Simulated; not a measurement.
## Band-structure calculation, with input and output: Al2GaN3

Al2GaN3 (6 atoms in the cell), computed with DFT PBE, scalar-relativistic, plane waves, PAW, no spin polarisation.

The structure was made by a generator, so it may or may not be a known phase. Figures and captions count atoms from 1; the log counts them from 0 in places.

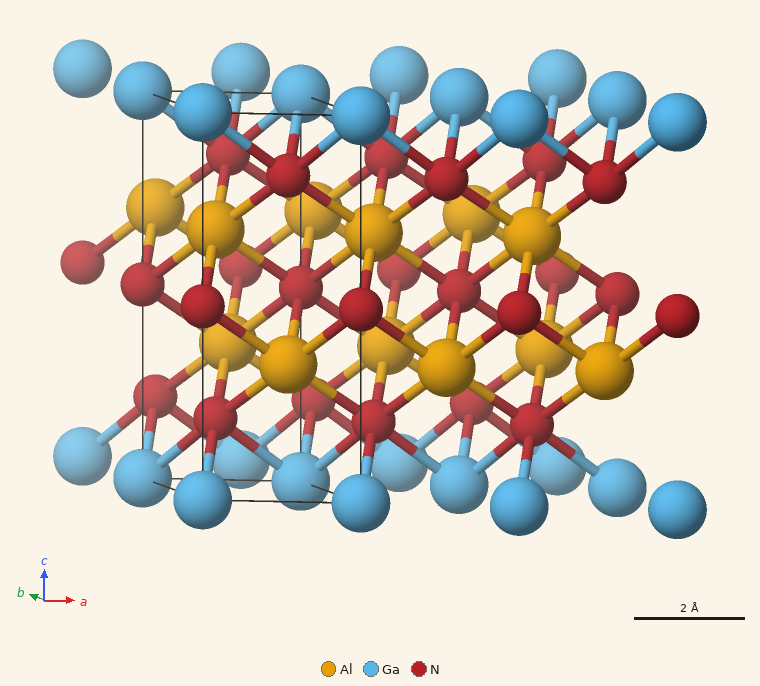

Figure 1. The input geometry (ball-and-stick view of the cell of the calculation, repeated 3 × 2 × 1, seen slightly off an axis).

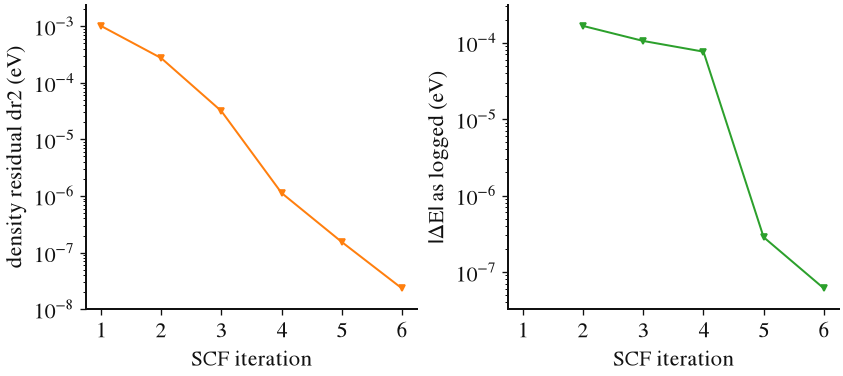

Figure 2. Convergence of the self-consistent field: density residual dr2 and size of the energy change against the SCF iteration. The residual falls at every step.

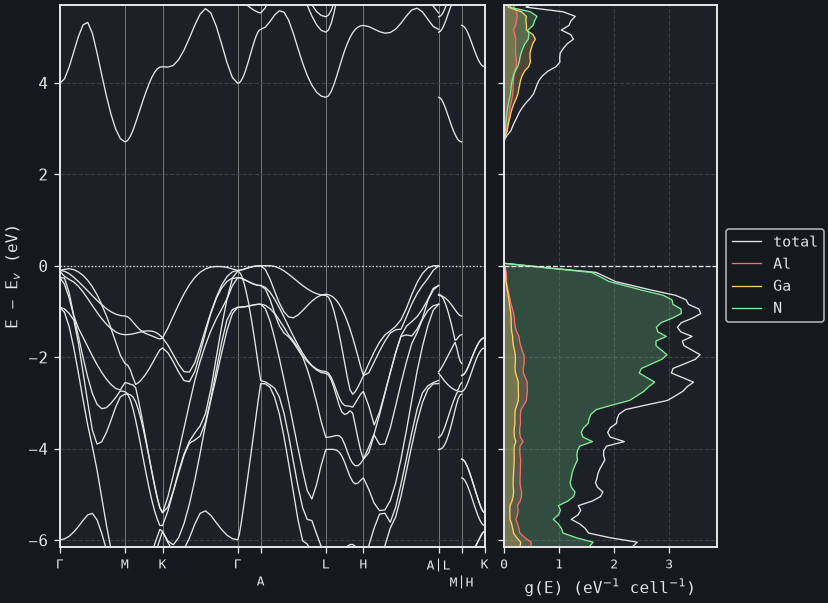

Figure 3. Band structure along Γ–M–K–Γ–A–L–H–A|L–M|H–K and density of states (projected on Löwdin-orthogonalised atomic shells), with energies from the valence-band top. There is a gap of 2.71 eV on this path, indirect, from A to M.

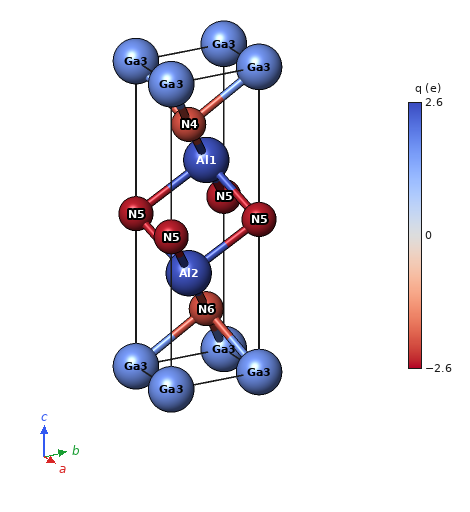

Figure 4. Bader charges, as the colour of each atom (ball-and-stick view of the cell of the calculation, seen slightly off an axis; atoms are numbered from 1 in the order of the input). By element: Al +2.48, Ga +1.66 and N −2.47 to −2.07 e.

The input that produced these results follows, with the program's output.

**Input**
```yaml
crystal:
  lattice:
    - [2.9253644527, 0.0, 0.0]
    - [-1.4626822263, 2.5334399314, 0.0]
    - [0.0, 0.0, 7.1730099939]
  atoms:
    - { symbol: Al, position: [0.3333333333, 0.6666666667, 0.6634617869] }
    - { symbol: Al, position: [0.6666666667, 0.3333333333, 0.3365382131] }
    - { symbol: Ga, position: [0.0, 0.0, 0.0] }
    - { symbol: "N", position: [0.6666666667, 0.3333333333, 0.8239925664] }
    - { symbol: "N", position: [0.0, 0.0, 0.5] }
    - { symbol: "N", position: [0.3333333333, 0.6666666667, 0.1760074336] }
basis:
  ecutwfc: 420
kpoints:
  mp_grid: { grid: [12, 12, 4] }
  band_path:
    path:
      - [[0.0, 0.0, 0.0], [0.5, 0.0, 0.0], [0.33333333, 0.33333333, 0.0], [0.0, 0.0, 0.0], [0.0, 0.0, 0.5], [0.5, 0.0, 0.5], [0.33333333, 0.33333333, 0.5], [0.0, 0.0, 0.5]]
      - [[0.5, 0.0, 0.5], [0.5, 0.0, 0.0]]
      - [[0.33333333, 0.33333333, 0.5], [0.33333333, 0.33333333, 0.0]]
    npoints: 14
hamiltonian:
  xc: pbe
scf:
  occupations: { method: gaussian, width: 0.02 }
  n_extra_bands: 15
output:
  forces: true
  stress: true
  eigenvalues: true
  populations: true
  dos: { projected: true, de: 0.02, nscf_kmesh: { grid: [18, 18, 6] } }
  bader: true
```

Run as:
```bash
dft run input.yaml --threads 1 --pin off --max-ram 2560MiB --backend cpu --events-out ev --progress --plain --runs-dir out
```

**The program's output**
```
scf.n_extra_bands = 15 over 17 filled bands (N_el = 34.0): the run solves 32 bands
Engine: dft, x86_64-unknown-linux-gnu
Pseudopotentials: kind: paw
Pseudopotential: Al, paw, valence charge 3, recommended cutoff 420 eV (normal), Al.paw
Pseudopotential: Ga, paw, valence charge 13, recommended cutoff 420 eV (normal), Ga.paw
Pseudopotential: N, paw, valence charge 5, recommended cutoff 420 eV (normal), N.paw
Functional definition: PBE
  parameter kappa = 0.804
  parameter beta = 0.06672455060314922
  exchange = pbe_x(kappa = kappa, mu = beta*pi^2/3)
  correlation = pbe_c(beta = beta)
Crystal: 6 atoms, lattice volume = 53.161 Å³
Basis set: ecut = 420 eV, 1019 PW (Γ), exchange–correlation on 40×40×96 points (8 copies of the dense FFT grid, shifted against one another)
Bands: 32, of which v1, the nominal top of the filled ones, is band 17 counted from 1 (16 counted from 0)
Symmetry: 12 space group operations
Space group: P-3m1 (ITA 164), of the structure as read, at distance tolerance 3.8e-5 Å
k-points: 69 of 576
Non-local potential: Al, projectors of the file, l = 0: 2, l = 1: 2, l = 2: 1
Non-local potential: Ga, projectors of the file, l = 0: 2, l = 1: 2, l = 2: 3, l = 3: 1
Non-local potential: N, projectors of the file, l = 0: 2, l = 1: 2, l = 2: 1
PAW form: soft (Blöchl's): semilocal exchange-correlation on the pseudo side does not see the compensation charge
PAW one-centre angular grid: Al, 110 points (default); XC on 64 Gauss nodes
PAW one-centre angular grid: Ga, 590 points (default); XC on 64 Gauss nodes
PAW one-centre angular grid: N, 110 points (default); XC on 64 Gauss nodes
Initial density: superposition of atomic densities (neutral atoms: chi_scale 0, normalization atom), corrected by the library's trained network
Initial wavefunctions: pseudopotential atomic-orbital guess
Functional: x = pbe(κ = 0.804, μ = 0.2195149727645171), c = pbe(β = 0.06672455060314922)
SCF iter   1: F=—  HF=-6014.661485 eV  |F-HF|=—  |Δ(HF+E_count)|=         —  Δρ=1.75e-3  dr2=1.01e-3  ethr=1.77e-3  ⟨swp⟩=5.6  Hψ=10784  notcnv=0  defer=101
preconditioner: auto → none  [insulator: Δε(μ)=2.712 eV  Ē_g=19.456 eV  σ=0.020 eV  W_gap=1.00  n_scr=10 (ndim 8)  ℏωp=29.7 eV  f_vac=0.000  D(μ)=0.00/eV (n_scr^D=0)  ε∞_Penn≈3.3]
SCF iter   2: F=—  HF=-6014.661650 eV  |F-HF|=—  |Δ(HF+E_count)|=   1.65e-4  Δρ=8.71e-4  dr2=2.73e-4  ethr=2.97e-6  ⟨swp⟩=2.0  Hψ=3984  notcnv=0  defer=437
SCF iter   3: F=—  HF=-6014.661756 eV  |F-HF|=—  |Δ(HF+E_count)|=   1.05e-4  Δρ=1.87e-4  dr2=3.16e-5  ethr=8.03e-7  ⟨swp⟩=2.5  Hψ=2450  notcnv=0  defer=437
SCF iter   4: F=—  HF=-6014.661832 eV  |F-HF|=—  |Δ(HF+E_count)|=   7.61e-5  Δρ=5.25e-5  dr2=1.13e-6  ethr=9.30e-8  ⟨swp⟩=2.0  Hψ=2614  notcnv=0  defer=437
SCF iter   5: F=—  HF=-6014.661832 eV  |F-HF|=—  |Δ(HF+E_count)|=   2.85e-7  Δρ=1.36e-5  dr2=1.54e-7  ethr=3.31e-9  ⟨swp⟩=2.0  Hψ=2660  notcnv=0  defer=437
SCF iter   6: F=-6014.661831 eV  HF=-6014.661831 eV  |F-HF|=2.84e-8  |Δ(HF+E_count)|=   6.11e-8  Δρ=7.66e-6  dr2=2.33e-8  ethr=2.94e-10  ⟨swp⟩=9.0  Hψ=11508  notcnv=0
SCF 1 converged in 6 iterations: F = -6014.661831 eV  dr2 = 2.33e-8
  greatest PAW one-centre occupation: 0.997 electrons in one spin orbital (limit 2), on the Ga atom at site 2 (counted from 0), in its partial waves of l = 2
NSCF: frozen V_eff on 129 k-points
NSCF: frozen V_eff on 202 k-points
SCF converged after 6 iterations
Free energy (F): -6014.661831 eV
Harris-Foulkes:  -6014.661831 eV  (|F-HF|=2.84e-8)
Internal energy: -6014.661831 eV  (E = F + TS)
E sigma→0 (E₀):  -6014.661831 eV
Fermi energy:    12.892134 eV
--- Per-component energies (eV) ---
  E_band       = 105.603424
  E_kinetic    = 570.520831
  E_local      = -2823.647128  (includes V_loc(G=0)·N_el)
  E_nonlocal   = 585.624030
  E_hartree    = 1307.788267
  E_xc         = -333.830008
  E_vxc        = -352.489152  (∫ρ·V_xc dr)
  E_paw        = -3313.619796  (= ΣΔE_a)
  E_vpaw       = -489.988114  (= ΣTr[D̂ρ^β])
  E_aug_tail   = 0.000113  (compensation charges beyond the density's cutoff)
  E_ewald      = -2007.498142
  E_smearing   = -0.000000  (= −TS)
  E_closure    = 0.000000  (closes the sum)
  Σ components = -6014.661831   (vs F -6014.661831, Δ=0.00e0)
--- Forces (eV/Å), atoms counted from 1 ---
  atom   1  Al     0.00000000    -0.00000000     0.00033927
  atom   2  Al     0.00000000     0.00000000    -0.00033927
  atom   3  Ga     0.00000000     0.00000000     0.00000000
  atom   4  N     -0.00000000    -0.00000000    -0.00102249
  atom   5  N      0.00000000     0.00000000     0.00000000
  atom   6  N      0.00000000     0.00000000     0.00102249
  max |Σ_I F_I| component: 4.63e-17 eV/Å
--- Stress (GPa, compression-positive) ---
        0.023904      -0.000000       0.000000
       -0.000000       0.023904       0.000000
        0.000000       0.000000       0.016732
  P = ⅓ Tr σ = 0.0215 GPa (0.215 kbar)
--- Band table (eV; the first three rows and the last of 69) ---
  k-point 0: bands = ["-5.6461", "-3.7014", "-3.6450", "-2.4598", "-2.4598", "-2.4561", "-2.2632", "-2.2632", "5.2075", "5.5436", "10.6305", "10.6305", "11.2772", "11.2772", "11.4180", "11.4358", "11.4358", "15.5270", "17.3752", "17.5828", "21.8586", "22.2638", "22.2638", "22.7619", "22.7619", "23.4574", "24.2600", "24.2600", "24.2804", "26.9437", "28.1148", "28.3185"]
  k-point 1: bands = ["-5.5099", "-4.4661", "-2.9041", "-2.4599", "-2.4599", "-2.4590", "-2.2633", "-2.2633", "3.9837", "7.1465", "10.6356", "10.6601", "10.6601", "11.1821", "11.1821", "11.4990", "11.4990", "16.0688", "17.1989", "17.6819", "21.7287", "21.9256", "21.9256", "23.1814", "23.2821", "23.2821", "23.8497", "24.5071", "24.5071", "27.1905", "27.3348", "27.3348"]
  k-point 2: bands = ["-5.1571", "-5.0521", "-2.5122", "-2.4975", "-2.4598", "-2.4598", "-2.2632", "-2.2632", "3.4220", "8.9613", "9.0285", "10.6970", "10.6970", "11.1056", "11.1056", "11.5379", "11.5379", "16.7079", "17.0684", "17.5722", "21.7498", "21.7498", "21.8242", "22.4085", "23.6423", "23.6423", "23.8720", "25.0251", "25.0251", "26.2299", "26.2299", "27.4736"]
  k-point 68: bands = ["-3.2578", "-3.2578", "-2.3647", "-2.3647", "-2.2684", "-1.7754", "-0.7925", "-0.7925", "4.6218", "5.1139", "5.1139", "6.8984", "7.3096", "7.3096", "8.7889", "9.1375", "9.1375", "16.7930", "19.1904", "19.1904", "20.2622", "20.2622", "20.8389", "22.5020", "22.5020", "23.0607", "23.2472", "24.2232", "24.2232", "28.4346", "29.4077", "29.4077"]
--- Löwdin populations: 6 sites ---
  site symbol       q [e]
     0     Al      1.9244
     1     Al      1.9244
     2     Ga     12.1934
     3      N      5.8880
     4      N      5.9899
     5      N      5.8880
  spilling = 0.005641 (of n_electrons = 34.000000)
--- Bader charges: 6 sites ---
  site symbol  charge [e]  shift [e]
     0     Al      2.4774     0.0009
     1     Al      2.4774     0.0009
     2     Ga      1.6637     0.0076
     3      N     -2.0738     0.0033
     4      N     -2.4708     0.0008
     5      N     -2.0738     0.0033
  estimated error of the sums over rays = 4.6e-4 e
```

**File populations.tsv**
```
# site	symbol	l	j	q
# orbitals = lowdin
# n_electrons = 34.000000
# spilling = 0.005641
0	Al	0_3S	-	0.504738
0	Al	1_3P	-	1.419676
1	Al	0_3S	-	0.504738
1	Al	1_3P	-	1.419676
2	Ga	0_4S	-	0.746654
2	Ga	1_4P	-	1.456480
2	Ga	2_3D	-	9.990294
3	N	0_2S	-	1.441965
3	N	1_2P	-	4.446063
4	N	0_2S	-	1.421935
4	N	1_2P	-	4.567977
5	N	0_2S	-	1.441965
5	N	1_2P	-	4.446063
```

**Key numbers**

- outcome: converged
- space group (tolerance 0.01 Å): P-3m1 (164)
- electrons treated: 34
- free energy: −6014.6618 eV
- Fermi energy: 12.892 eV
- gap on the k-point mesh: 2.71 eV
- gap on the band path: 2.71 eV
- pressure: 0.02 GPa
- largest force (length of the vector): 0.001 eV/Å
- hardware: 1 thread of Intel Xeon (Granite Rapids), 192 GiB of memory available, shared host
- wall time: 50 s
- peak memory: 0.49 GiB
